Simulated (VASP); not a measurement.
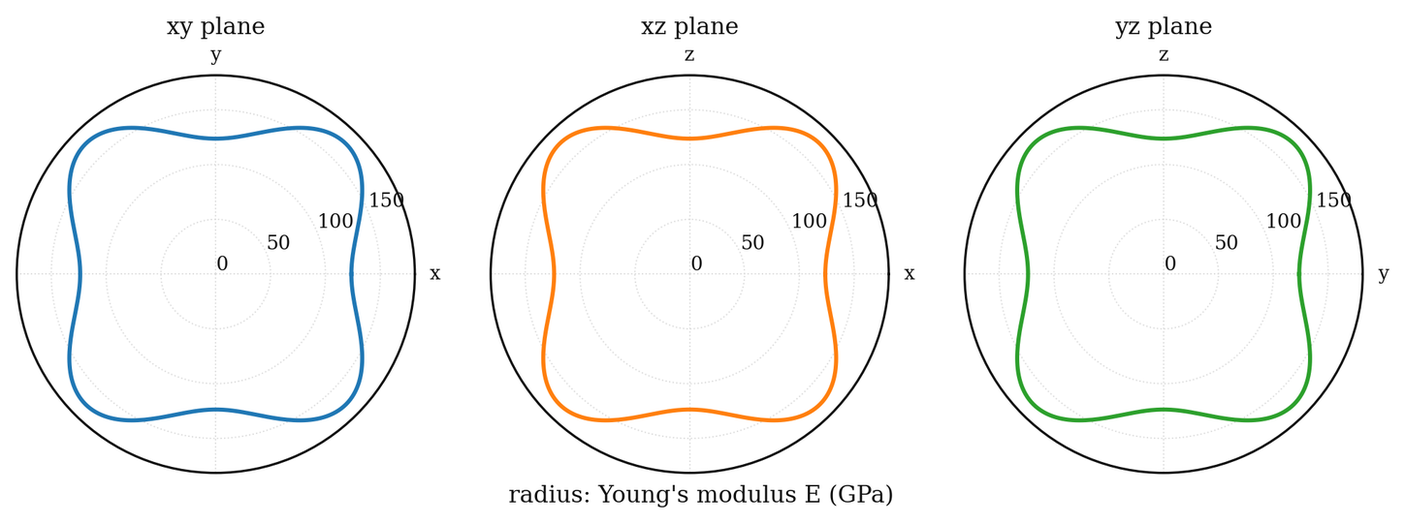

The plot gives the computed Young's modulus as a function of direction in the xy, xz and yz planes.

How it was computed, with VASP 6.6.1: plane-wave DFT, no spin polarisation; elastic constants in Voigt order on the axes of the given cell. Level: PBEsol.

For which of these solids was it computed?
A. Si, Fd-3m (No. 227), 18.7 Å³/atom
B. SiC, F-43m (No. 216), 10.3 Å³/atom
C. RbBr, Fm-3m (No. 225), 40.1 Å³/atom

Answer. A, Si: E along x, y, z: 124, 124, 124 GPa. The others give: RbBr, E along x, y, z: 33.1, 33.1, 33.1 GPa; SiC, E along x, y, z: 317, 317, 317 GPa.

On the elastic constants: by a convention, VASP's IBRION = 6 tables leave the cell's pressure out of the nine constants of the upper-left block (C11, C12, …, C33), while the moduli follow from the slopes of stress against strain, which include it. So each cell's pressure (negative under tension) was added to those nine before the moduli were worked out and drawn: Si, 7.9 GPa; RbBr, 0.04 GPa; SiC, 0.01 GPa.

Run times: 3 timed runs behind this (PBEsol elastic-constant; inputs of 2 atoms) took 2.7 to 16 min of wall time each, on one MPI rank of Intel Xeon Platinum 8375C (Ice Lake) or Intel Xeon Platinum 8488C (Sapphire Rapids). Launch command: `mpirun -np 1 vasp_std > vasp.out`. The hosts were shared with other jobs, which can slow a run.
